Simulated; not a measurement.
# Band-structure calculation of MgI$_{2}$

The run: band-structure calculation of MgI$_{2}$ (Fm-3m, 3 atoms in the cell). Method and program: DFT, PBE, all-electron LAPW, scalar-relativistic, no spin polarisation.

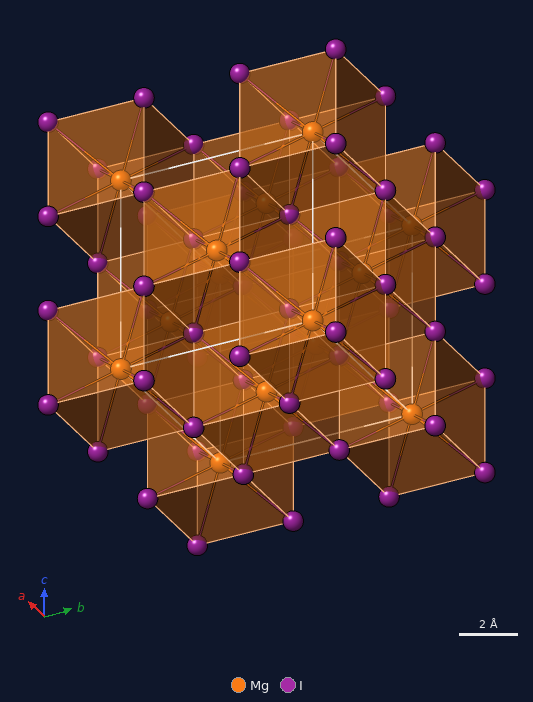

Fig. 1: The input geometry (polyhedral view of the cell 4 times as large as that of the calculation, set on its symmetry axes, seen at an oblique angle; polyhedra are completed across the faces of the cell).

Results in brief

| quantity | value |
| --- | --- |
| outcome | converged |
| space group (tolerance 0.01 Å) | Fm-3m (225) |
| electrons in bands | 60 |
| free energy | −392737.0301 eV |
| Fermi energy | 7.181 eV |
| pressure | 0.03 GPa |
| electronic character | gap of 0.59 eV |
| largest force (length of the vector) | under 0.001 eV/Å |
| hardware | 1 thread of an Arm (aarch64) CPU, shared host |
| wall time | 18 s |
| peak memory | 0.34 GiB |

Notes

Spin-orbit coupling is left out, which matters for I.

Input
```yaml
crystal:
  lattice:
    - [0.0, 3.7637298411, 3.7637298411]
    - [3.7637298411, 0.0, 3.7637298411]
    - [3.7637298411, 3.7637298411, 0.0]
  atoms:
    - { symbol: Mg, position: [0.0, 0.0, 0.0] }
    - { symbol: I, position: [0.25, 0.25, 0.25] }
    - { symbol: I, position: [0.75, 0.75, 0.75] }
kpoints:
  mp_grid: { grid: [10, 10, 10] }
  band_path:
    path:
      - [0.0, 0.0, 0.0]
      - [0.5, 0.0, 0.5]
      - [0.625, 0.25, 0.625]
      - [0.375, 0.375, 0.75]
      - [0.0, 0.0, 0.0]
      - [0.5, 0.5, 0.5]
      - [0.5, 0.25, 0.75]
      - [0.5, 0.0, 0.5]
    npoints: 8
scf:
  occupations: { method: fermi_dirac, width: 0.03 }
hamiltonian:
  xc: pbe
  pseudopotentials: { kind: all_electron, lapw: { basis_error: 0.001 } }
output:
  forces: true
  stress: true
  eigenvalues: true
  populations: true
  dos: { projected: true, de: 0.2, e_range: [-14, 8] }
```

Log
```
Mg: projections on atomic orbitals take those of the free atom 1s2 2s2 2p6 3s2, of charge +0.00 (hamiltonian.pseudopotentials.projection_atoms)
I: projections on atomic orbitals take those of the free atom 1s2 2s2 2p6 3s2 3p6 3d10 4s2 4p6 4d10 5s2 5p5, of charge +0.00 (hamiltonian.pseudopotentials.projection_atoms)
LAPW: plane waves up to 5.724 Å⁻¹, error target 1.0e-3 eV per atom; small_component_spin mean_spin; Mg in spheres of 1.507 Å, 10 of its electrons in bands, Dirac shells []; I in spheres of 1.752 Å, 25 of its electrons in bands, Dirac shells [] (how accurate: hamiltonian.pseudopotentials.lapw.basis_error, Limitations)
Engine: dft, aarch64-unknown-linux-gnu
Pseudopotentials: kind: all_electron
Pseudopotential: Mg, LAPW, valence charge 10, lapw/all_electron/scalar/gaussian/Mg, Koelling and Harmon's equation, gaussian nucleus
Pseudopotential: I, LAPW, valence charge 25, lapw/all_electron/scalar/gaussian/I, Koelling and Harmon's equation, gaussian nucleus
Functional definition: PBE
  parameter kappa = 0.804
  parameter beta = 0.06672455060314922
  exchange = pbe_x(kappa = kappa, mu = beta*pi^2/3)
  correlation = pbe_c(beta = beta)
Crystal: 3 atoms, lattice volume = 106.631 Å³
Basis set: ecut = 124.84458651941368 eV, 331 PW (Γ), exchange–correlation at level 2
Bands: 36, of which v1, the nominal top of the filled ones, is band 30 counted from 1 (29 counted from 0)
Symmetry: 48 space group operations
Space group: Fm-3m (ITA 225), of the structure as read, at distance tolerance 4.7e-5 Å
k-points: 47 of 1000
Non-local potential: Mg, projectors of the file, none
Non-local potential: I, projectors of the file, none
Initial density: superposition of atomic densities (chi_scale 0.1, normalization cell, long waves kept (reshape's long-wave potential 0.00 eV rms))
Initial wavefunctions: plane waves of lowest kinetic energy (no species holds an atomic orbital)
Functional: x = pbe(κ = 0.804, μ = 0.2195149727645171), c = pbe(β = 0.06672455060314922)
iter 1 solved again at ethr=1.64e-3 eV; its pass at ethr=1.00e-1 eV (dr2=9.82e-1 eV) is discarded
SCF iter   1: F=—  HF=-392737.491141 eV  |F-HF|=—  |Δ(HF+E_count)|=         —  Δρ=1.81e-2  dr2=9.82e-1  ethr=1.64e-3  ⟨swp⟩=2.0  Hψ=10516  notcnv=0
preconditioner: auto → Resta (q_TF=auto, 2.479 Å⁻¹)  ε∞=3.0  [insulator: Δε(μ)=1.529 eV  Ē_g=10.240 eV  σ=0.030 eV  W_gap=1.00  n_scr=26 (ndim 8)  ℏωp=14.4 eV  f_vac=0.114  D(μ)=0.00/eV (n_scr^D=0)  ε∞_Penn≈3.0]
SCF iter   2: F=—  HF=-392737.094307 eV  |F-HF|=—  |Δ(HF+E_count)|=   3.97e-1  Δρ=9.46e-3  dr2=2.58e-1  ethr=1.64e-3  ⟨swp⟩=2.5  Hψ=5244  notcnv=0
SCF iter   3: F=—  HF=-392737.029793 eV  |F-HF|=—  |Δ(HF+E_count)|=   6.45e-2  Δρ=3.69e-3  dr2=3.80e-2  ethr=4.30e-4  ⟨swp⟩=2.8  Hψ=5204  notcnv=0
iter 4 solved again at ethr=2.24e-6 eV; its pass at ethr=6.33e-5 eV (dr2=1.34e-3 eV) is discarded
SCF iter   4: F=—  HF=-392737.029947 eV  |F-HF|=—  |Δ(HF+E_count)|=         —  Δρ=8.48e-4  dr2=1.34e-3  ethr=2.24e-6  ⟨swp⟩=2.0  Hψ=8697  notcnv=0
the basis was enlarged: its passes take 24.9 KiB over the memory plan, 1 of 1 planned eigensolver slots
SCF iter   5: F=—  HF=-392737.030046 eV  |F-HF|=—  |Δ(HF+E_count)|=   9.91e-5  Δρ=2.27e-4  dr2=1.34e-4  ethr=2.23e-6  ⟨swp⟩=3.0  Hψ=5123  notcnv=0
SCF iter   6: F=—  HF=-392737.030135 eV  |F-HF|=—  |Δ(HF+E_count)|=   8.90e-5  Δρ=7.20e-5  dr2=1.63e-5  ethr=2.24e-7  ⟨swp⟩=3.0  Hψ=5013  notcnv=0
SCF iter   7: F=—  HF=-392737.030133 eV  |F-HF|=—  |Δ(HF+E_count)|=   1.71e-6  Δρ=2.89e-5  dr2=3.05e-6  ethr=2.71e-8  ⟨swp⟩=3.0  Hψ=5024  notcnv=0
SCF iter   8: F=—  HF=-392737.030138 eV  |F-HF|=—  |Δ(HF+E_count)|=   4.06e-6  Δρ=8.47e-6  dr2=1.76e-7  ethr=5.08e-9  ⟨swp⟩=3.0  Hψ=5131  notcnv=0
SCF iter   9: F=-392737.030138 eV  HF=-392737.030138 eV  |F-HF|=1.22e-8  |Δ(HF+E_count)|=   4.36e-7  Δρ=1.76e-6  dr2=3.39e-9  ethr=2.94e-10  ⟨swp⟩=3.0  Hψ=5238  notcnv=0
SCF 1 converged in 9 iterations: F = -392737.030138 eV  dr2 = 3.39e-9
```

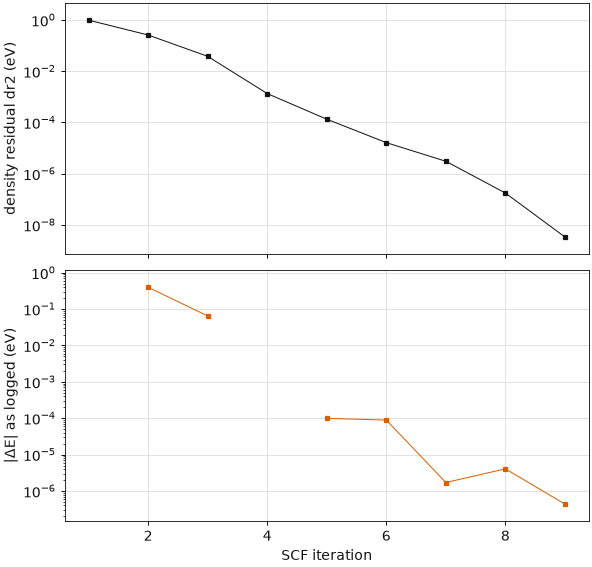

Fig. 2: Convergence of the self-consistent field: density residual dr2 and size of the energy change against the SCF iteration. The residual falls at every step.

```
NSCF: frozen V_eff on 57 k-points
SCF converged after 9 iterations
Free energy (F): -392737.030138 eV
Harris-Foulkes:  -392737.030138 eV  (|F-HF|=1.22e-8)
Internal energy: -392737.030138 eV  (E = F + TS)
E sigma→0 (E₀):  -392737.030138 eV
Entropy (-TS):   -0.000000 eV (-0.000 meV/atom)
Fermi energy:    7.181495 eV
--- Per-component energies (eV) ---
  E_band       = -3131.095658
  E_kinetic    = 415347.901718
  E_xc         = -10328.551768
  E_electrostatic = -797756.380088  (all electrons and nuclei)
  E_smearing   = -0.000000  (= −TS)
  E_closure    = 0.000000  (closes the sum)
  E_atoms      = -392730.646474  (free atoms, spherical and without spin; not in F)
  Σ components = -392737.030138   (vs F -392737.030138, Δ=0.00e0)
  Basis errors (estimates in eV, not in F): energy 3.6e-4 per atom: plane waves 3.3e-4 (1.8e-4 summed), levels above the bands 1.0e-93, relativity 1.3e-8, radial functions 3.7e-5, core shells 1.7e-10; eigenvalues (radial functions only) 7.8e-6; not estimated: angular momenta, meshes, grids; target (lapw.basis_error) 1.0e-3; muffin-tin radii Mg 1.507 Å, I 1.752 Å
--- Forces (eV/Å), atoms counted from 1 ---
  atom   1  Mg    -0.00000000     0.00000000     0.00000000
  atom   2  I     -0.00000000    -0.00000000     0.00000000
  atom   3  I      0.00000000     0.00000000     0.00000000
  max |Σ_I F_I| component: 1.45e-19 eV/Å
--- Stress (GPa, compression-positive) ---
        0.027072      -0.000000       0.000000
       -0.000000       0.027072       0.000000
        0.000000       0.000000       0.027072
  P = ⅓ Tr σ = 0.0271 GPa (0.271 kbar)
--- Band table (eV; the first three rows and the last of 47) ---
  k-point 0: bands = ["-167.7910", "-167.7910", "-114.7837", "-114.7837", "-114.7837", "-114.7837", "-114.7837", "-114.7837", "-70.4136", "-37.5847", "-37.5847", "-37.5828", "-37.5828", "-37.5828", "-37.5812", "-37.5812", "-37.5812", "-37.5794", "-37.5794", "-37.1642", "-37.1642", "-37.1642", "-6.0423", "-4.5079", "3.9337", "3.9337", "3.9337", "5.7645", "5.7645", "5.7645", "7.4504", "10.0002", "10.0002", "10.0002", "12.0825", "12.0825"]
  k-point 1: bands = ["-167.7910", "-167.7910", "-114.7837", "-114.7837", "-114.7837", "-114.7837", "-114.7837", "-114.7837", "-70.4136", "-37.5846", "-37.5846", "-37.5828", "-37.5828", "-37.5828", "-37.5812", "-37.5812", "-37.5812", "-37.5795", "-37.5795", "-37.1642", "-37.1642", "-37.1642", "-6.0067", "-4.5472", "3.9131", "3.9507", "3.9507", "5.4457", "5.6721", "5.6721", "7.8523", "10.0725", "10.1079", "10.1079", "12.2886", "12.2886"]
  k-point 2: bands = ["-167.7910", "-167.7910", "-114.7837", "-114.7837", "-114.7837", "-114.7837", "-114.7837", "-114.7837", "-70.4136", "-37.5842", "-37.5842", "-37.5826", "-37.5826", "-37.5826", "-37.5813", "-37.5813", "-37.5813", "-37.5799", "-37.5799", "-37.1643", "-37.1642", "-37.1642", "-5.9027", "-4.6610", "3.8400", "4.0052", "4.0052", "4.9431", "5.4323", "5.4323", "8.5262", "10.4282", "10.4282", "10.4366", "12.8446", "12.8446"]
  k-point 46: bands = ["-167.7910", "-167.7910", "-114.7837", "-114.7837", "-114.7837", "-114.7837", "-114.7837", "-114.7837", "-70.4136", "-37.5838", "-37.5833", "-37.5825", "-37.5822", "-37.5820", "-37.5819", "-37.5816", "-37.5814", "-37.5808", "-37.5803", "-37.1644", "-37.1643", "-37.1643", "-5.3223", "-5.1685", "2.2313", "2.8744", "4.0172", "4.9379", "6.5012", "6.6988", "8.6634", "11.2210", "11.9778", "12.5507", "14.3821", "14.5911"]
--- Löwdin populations: 3 sites ---
  site symbol       q [e]
     0     Mg     10.6411
     1      I     53.5678
     2      I     53.5678
  spilling = 0.001893 (of n_electrons = 118.000000)
```

File dos.tsv
```
# E-E_F[eV]	g_bin_mean(E)[states/eV]	N(E)
# format = dft-dos/2
# fermi_ev = 7.181495
# fermi_mp_grid = 10 10 10
# fermi_mp_shift = 0 0 0
# g_bin_mean(E): the states in a bin one row spacing wide, centred on E, divided by that spacing. States that the method places at a single energy (under output.dos.method: tetrahedron, those of a tetrahedron whose four corners have one energy) are counted whole in the row whose bin holds that energy (on the edge of two bins, in the lower row). The sum of g_bin_mean over a run of rows, times the row spacing, is the number of states from half a spacing under the first of them to half a spacing over the last (a plain sum, not the trapezoid rule).
-14.000000	0.000000e0	4.400000e1
-13.800000	0.000000e0	4.400000e1
-13.600000	0.000000e0	4.400000e1
-13.400000	0.000000e0	4.400000e1
-13.200000	3.232536e-1	4.400181e1
-13.000000	1.356010e0	4.417679e1
-12.800000	2.523539e0	4.454964e1
-12.600000	5.168057e0	4.528628e1
-12.400000	3.939051e0	4.607469e1
-12.200000	4.065636e0	4.710929e1
-12.000000	1.890219e0	4.769905e1
-11.800000	7.336193e-1	4.795344e1
-11.600000	6.154135e-4	4.800000e1
-11.400000	0.000000e0	4.800000e1
-11.200000	0.000000e0	4.800000e1
-11.000000	0.000000e0	4.800000e1
-10.800000	0.000000e0	4.800000e1
-10.600000	0.000000e0	4.800000e1
-10.400000	0.000000e0	4.800000e1
-10.200000	0.000000e0	4.800000e1
-10.000000	0.000000e0	4.800000e1
-9.800000	0.000000e0	4.800000e1
-9.600000	0.000000e0	4.800000e1
-9.400000	0.000000e0	4.800000e1
-9.200000	0.000000e0	4.800000e1
-9.000000	0.000000e0	4.800000e1
-8.800000	0.000000e0	4.800000e1
-8.600000	0.000000e0	4.800000e1
-8.400000	0.000000e0	4.800000e1
-8.200000	0.000000e0	4.800000e1
-8.000000	0.000000e0	4.800000e1
-7.800000	0.000000e0	4.800000e1
-7.600000	0.000000e0	4.800000e1
-7.400000	0.000000e0	4.800000e1
-7.200000	0.000000e0	4.800000e1
-7.000000	0.000000e0	4.800000e1
-6.800000	0.000000e0	4.800000e1
-6.600000	0.000000e0	4.800000e1
-6.400000	0.000000e0	4.800000e1
-6.200000	0.000000e0	4.800000e1
-6.000000	0.000000e0	4.800000e1
-5.800000	0.000000e0	4.800000e1
-5.600000	0.000000e0	4.800000e1
-5.400000	0.000000e0	4.800000e1
-5.200000	5.036998e-4	4.800000e1
-5.000000	8.971051e-1	4.805061e1
-4.800000	1.714861e0	4.835849e1
-4.600000	1.489606e0	4.867873e1
-4.400000	1.343818e0	4.895765e1
-4.200000	2.215647e0	4.927864e1
-4.000000	3.715018e0	4.987414e1
-3.800000	3.762012e0	5.066292e1
-3.600000	3.515398e0	5.138721e1
-3.400000	3.426898e0	5.207623e1
-3.200000	3.633043e0	5.277216e1
-3.000000	3.960090e0	5.357740e1
-2.800000	4.536682e-1	5.399803e1
-2.600000	2.701078e0	5.420820e1
-2.400000	2.859431e0	5.486624e1
-2.200000	2.437662e0	5.538327e1
-2.000000	2.452334e0	5.586915e1
-1.800000	2.520525e0	5.636524e1
-1.600000	2.705980e0	5.688303e1
-1.400000	3.277714e0	5.747658e1
-1.200000	3.382560e0	5.815540e1
-1.000000	3.195631e0	5.881230e1
-0.800000	2.475519e0	5.944184e1
-0.600000	1.464818e0	5.978103e1
-0.400000	3.990811e-1	5.999075e1
-0.200000	0.000000e0	6.000000e1
0.000000	0.000000e0	6.000000e1
0.200000	1.767684e-5	6.000000e1
0.400000	7.244593e-3	6.000027e1
0.600000	4.042919e-2	6.000427e1
0.800000	2.042395e-1	6.001826e1
1.000000	8.012442e-1	6.011654e1
1.200000	1.344916e0	6.034153e1
1.400000	1.609699e0	6.062778e1
1.600000	2.195888e0	6.100711e1
1.800000	2.220902e0	6.147272e1
2.000000	1.141461e0	6.182626e1
2.200000	4.318498e-1	6.197469e1
2.400000	2.109713e-3	6.200000e1
2.600000	0.000000e0	6.200000e1
2.800000	3.697592e-1	6.201865e1
3.000000	7.345034e-1	6.214456e1
3.200000	9.195432e-1	6.230739e1
3.400000	1.088217e0	6.250990e1
3.600000	1.331779e0	6.274971e1
3.800000	1.553817e0	6.303763e1
4.000000	2.380014e0	6.340339e1
4.200000	3.229752e0	6.400431e1
4.400000	2.653899e0	6.460840e1
4.600000	1.929880e0	6.504266e1
4.800000	3.821156e0	6.555333e1
5.000000	2.762388e0	6.635037e1
5.200000	2.181226e0	6.672453e1
5.400000	4.286314e0	6.738193e1
5.600000	3.066680e0	6.818757e1
5.800000	2.962924e0	6.875736e1
6.000000	2.212595e0	6.929277e1
6.200000	1.553436e0	6.966887e1
6.400000	1.434425e0	6.993817e1
6.600000	2.537663e0	7.031018e1
6.800000	2.099473e0	7.085215e1
7.000000	1.306810e0	7.116021e1
7.200000	1.153203e0	7.139797e1
7.400000	1.287823e0	7.165543e1
7.600000	7.077693e-1	7.185121e1
7.800000	3.473868e-1	7.195556e1
8.000000	8.611499e-2	7.199567e1
```

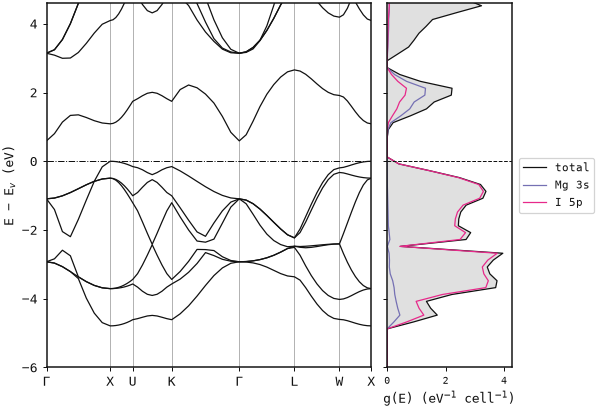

Fig. 3: Band structure along Γ–X–U–K–Γ–L–W–X and density of states (projected on atomic shells), with energies from the valence-band top. There is a gap of 0.59 eV on this path, indirect, from X to Γ.
